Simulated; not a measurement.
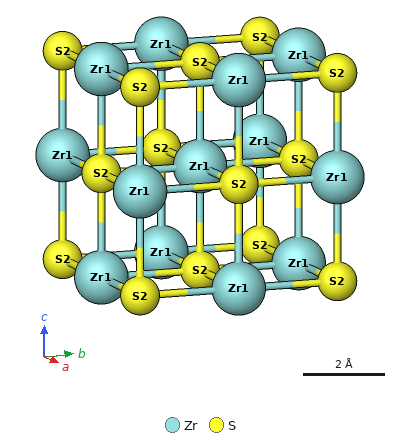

*The input geometry (ball-and-stick view of the cell 4 times as large as that of the calculation, set on its symmetry axes, seen slightly off an axis; atoms are numbered from 1 in the order of the input). An atom can appear more than once, as a periodic image.*

Near neighbours in the periodic cell (some may lie outside the picture): Zr has 6 S at 2.63 Å; S has 6 Zr at 2.63 Å.

**Single-point calculation of ZrS**

ZrS (Fm-3m, 2 atoms in the cell), computed with DFT, PBE, plane waves, PAW, no spin polarisation.

The structure was built on a prototype by a generator; it need not be a known phase. Some settings of this run were made unusual or wrong on purpose. Figures and captions count atoms from 1; the log counts them from 0 in places.

### The input
```yaml
crystal:
  lattice:
    - [0.0, 2.6250004535, 2.6250004535]
    - [2.6250004535, 0.0, 2.6250004535]
    - [2.6250004535, 2.6250004535, 0.0]
  atoms:
    - { symbol: Zr, position: [0.5, 0.5, 0.5] }
    - { symbol: S, position: [0.0, 0.0, 0.0] }
basis:
  ecutwfc: 420
  ecutrho_ratio: 4
kpoints:
  mp_grid: { grid: [8, 8, 8] }
hamiltonian:
  xc: pbe
scf:
  occupations: { method: gaussian, width: 0.05 }
  convergence: { dr2_threshold: 1.0e-20 }
  max_iter: 80
output:
  forces: true
  stress: true
```

Hardware: 4 threads of Arm Neoverse V2, 24 GiB of memory available, shared host.

Launched with:
```bash
dft run input.yaml --threads 4 --pin off --max-ram 8192MiB --backend cpu --events-out ev --progress --plain --runs-dir out
```

### Log
```
Engine: dft, aarch64-unknown-linux-gnu
Pseudopotentials: kind: paw
Pseudopotential: Zr, paw, valence charge 12, recommended cutoff 420 eV (normal), Zr.paw
Pseudopotential: S, paw, valence charge 6, recommended cutoff 420 eV (normal), S.paw
Functional definition: PBE
  parameter kappa = 0.804
  parameter beta = 0.06672455060314922
  exchange = pbe_x(kappa = kappa, mu = beta*pi^2/3)
  correlation = pbe_c(beta = beta)
Crystal: 2 atoms, lattice volume = 36.176 Å³
Basis set: ecut = 420 eV, 725 PW (Γ), exchange–correlation on 50×50×50 points (8 copies of the dense FFT grid, shifted against one another)
Bands: 13, of which v1, the nominal top of the filled ones, is band 9 counted from 1 (8 counted from 0)
Symmetry: 48 space group operations
Space group: Fm-3m (ITA 225), of the structure as read, at distance tolerance 3.3e-5 Å
k-points: 29 of 512
Non-local potential: Zr, projectors of the file, l = 0: 3, l = 1: 2, l = 2: 2, l = 3: 2
Non-local potential: S, projectors of the file, l = 0: 2, l = 1: 2, l = 2: 2
PAW form: soft (Blöchl's): semilocal exchange-correlation on the pseudo side does not see the compensation charge
PAW one-centre angular grid: Zr, 590 points (default); XC on 64 Gauss nodes
PAW one-centre angular grid: S, 110 points (default); XC on 64 Gauss nodes
Initial density: superposition of atomic densities (neutral atoms: chi_scale 0, normalization atom), corrected by the library's trained network
Initial wavefunctions: pseudopotential atomic-orbital guess
Functional: x = pbe(κ = 0.804, μ = 0.2195149727645171), c = pbe(β = 0.06672455060314922)
SCF iter   1: F=—  HF=-5088.680003 eV  |F-HF|=—  |Δ(HF+E_count)|=         —  Δρ=1.09e-3  dr2=1.37e-4  ethr=1.77e-3  ⟨swp⟩=5.2  Hψ=4701  notcnv=0
automatic band count: the SCF goes on with 17 bands, as 13 were too few: the levels above may hold too much charge
preconditioner: auto → none  [insulator: Δε(μ)=0.050 eV  Ē_g=11.450 eV  σ=0.050 eV  W_gap=0.50  n_scr=14 (ndim 8)  ℏωp=19.5 eV  f_vac=0.000  D(μ)=1.37/eV (n_scr^D=14)  ε∞_Penn≈3.9]
SCF iter   2: F=—  HF=-5088.678204 eV  |F-HF|=—  |Δ(HF+E_count)|=   1.80e-3  Δρ=7.14e-4  dr2=1.32e-4  ethr=7.61e-7  ⟨swp⟩=2.2  Hψ=1006  notcnv=0  defer=18
SCF iter   3: F=—  HF=-5088.678311 eV  |F-HF|=—  |Δ(HF+E_count)|=   1.07e-4  Δρ=1.98e-4  dr2=7.01e-6  ethr=7.34e-7  ⟨swp⟩=2.9  Hψ=678  notcnv=0  defer=18
SCF iter   4: F=—  HF=-5088.678314 eV  |F-HF|=—  |Δ(HF+E_count)|=   2.68e-6  Δρ=8.31e-5  dr2=2.91e-6  ethr=3.89e-8  ⟨swp⟩=2.0  Hψ=571  notcnv=0  defer=18
SCF iter   5: F=—  HF=-5088.678311 eV  |F-HF|=—  |Δ(HF+E_count)|=   2.98e-6  Δρ=3.49e-5  dr2=5.09e-7  ethr=1.62e-8  ⟨swp⟩=2.0  Hψ=586  notcnv=0  defer=18
SCF iter   6: F=—  HF=-5088.678313 eV  |F-HF|=—  |Δ(HF+E_count)|=   1.63e-6  Δρ=1.45e-5  dr2=8.91e-8  ethr=2.83e-9  ⟨swp⟩=2.0  Hψ=639  notcnv=0  defer=18
SCF iter   7: F=—  HF=-5088.678313 eV  |F-HF|=—  |Δ(HF+E_count)|=   3.08e-8  Δρ=3.47e-6  dr2=5.10e-9  ethr=4.95e-10  ⟨swp⟩=2.9  Hψ=699  notcnv=0  defer=18
SCF iter   8: F=—  HF=-5088.678313 eV  |F-HF|=—  |Δ(HF+E_count)|=   1.82e-9  Δρ=7.13e-7  dr2=2.18e-10  ethr=2.83e-11  ⟨swp⟩=2.7  Hψ=657  notcnv=0  defer=18
SCF iter   9: F=—  HF=-5088.678313 eV  |F-HF|=—  |Δ(HF+E_count)|=  7.91e-11  Δρ=1.35e-7  dr2=7.79e-12  ethr=1.21e-12  ⟨swp⟩=2.8  Hψ=687  notcnv=0  defer=18
SCF iter  10: F=—  HF=-5088.678313 eV  |F-HF|=—  |Δ(HF+E_count)|=  2.73e-12  Δρ=1.54e-9  dr2=3.66e-16  ethr=4.33e-14 (applied; sched 1.00e-12)  ⟨swp⟩=2.7  Hψ=672  notcnv=0  defer=74
SCF iter  11: F=—  HF=-5088.678313 eV  |F-HF|=—  |Δ(HF+E_count)|=  9.09e-13  Δρ=3.74e-10  dr2=2.93e-17  ethr=2.03e-18 (applied; sched 1.00e-12)  ⟨swp⟩=2.2  Hψ=696  notcnv=0  defer=76
SCF iter  12: F=—  HF=-5088.678313 eV  |F-HF|=—  |Δ(HF+E_count)|=    0.00e0  Δρ=5.00e-11  dr2=8.59e-19  ethr=9.19e-19 (applied; sched 1.00e-12)  ⟨swp⟩=1.2  Hψ=435  notcnv=0  defer=76
SCF iter  13: F=—  HF=-5088.678313 eV  |F-HF|=—  |Δ(HF+E_count)|=  9.09e-13  Δρ=7.37e-12  dr2=1.97e-20  ethr=9.19e-19 (applied; sched 1.00e-12)  ⟨swp⟩=1.0  Hψ=417  notcnv=0  defer=76
SCF iter  14: F=-5088.678313 eV  HF=-5088.678313 eV  |F-HF|=0.00e0  |Δ(HF+E_count)|=  9.09e-13  Δρ=3.16e-12  dr2=4.94e-21  ethr=1.00e-12  ⟨swp⟩=1.0  Hψ=609  notcnv=0
SCF 1 converged in 14 iterations: F = -5088.678313 eV  dr2 = 4.94e-21
  greatest PAW one-centre occupation: 0.996 electrons in one spin orbital (limit 2), on the Zr atom at site 0 (counted from 0), in its partial waves of l = 0
```

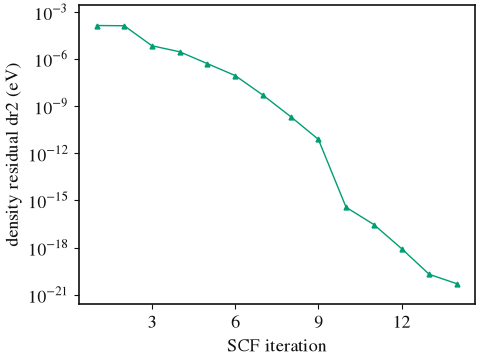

*Convergence of the self-consistent field: density residual dr2 against the SCF iteration.*

The residual falls at every step.

```
SCF converged after 14 iterations
Free energy (F): -5088.678313 eV
Harris-Foulkes:  -5088.678313 eV  (|F-HF|=0.00e0)
Internal energy: -5088.676605 eV  (E = F + TS)
E sigma→0 (E₀):  -5088.677459 eV
Entropy (-TS):   -0.001707 eV (-0.854 meV/atom)
Fermi energy:    14.682566 eV
--- Per-component energies (eV) ---
  E_band       = -72.319142
  E_kinetic    = 444.411195
  E_local      = -699.338662  (includes V_loc(G=0)·N_el)
  E_nonlocal   = 107.781492
  E_hartree    = 220.737184
  E_xc         = -260.864131
  E_vxc        = -281.354169  (∫ρ·V_xc dr)
  E_paw        = -3554.424478  (= ΣΔE_a)
  E_vpaw       = -85.293394  (= ΣTr[D̂ρ^β])
  E_aug_tail   = 0.000026  (compensation charges beyond the density's cutoff)
  E_ewald      = -1346.979234
  E_smearing   = -0.001707  (= −TS)
  E_closure    = 0.000000  (closes the sum)
  Σ components = -5088.678313   (vs F -5088.678313, Δ=0.00e0)
--- Forces (eV/Å), atoms counted from 1 ---
  atom   1  Zr     0.00000000    -0.00000000    -0.00000000
  atom   2  S     -0.00000000     0.00000000     0.00000000
  max |Σ_I F_I| component: 4.23e-29 eV/Å
--- Stress (GPa, compression-positive) ---
       -1.777114       0.000000       0.000000
        0.000000      -1.777114       0.000000
        0.000000       0.000000      -1.777114
  P = ⅓ Tr σ = -1.7771 GPa (-17.771 kbar)
```

### What the run reported

```csv
quantity,value
outcome,converged
space group (tolerance 0.01 Å),Fm-3m (225)
electrons treated,18
free energy,−5088.6783 eV
Fermi energy,14.683 eV
pressure,−1.78 GPa
largest force (length of the vector),under 0.001 eV/Å
wall time,0.54 s (CPU time 1.6 s)
peak memory,0.3 GiB
```

### Remarks

This input holds a deliberate fault: an extremely tight threshold (`scf.convergence.dr2_threshold`). The threshold was met all the same, at the cost of more iterations.
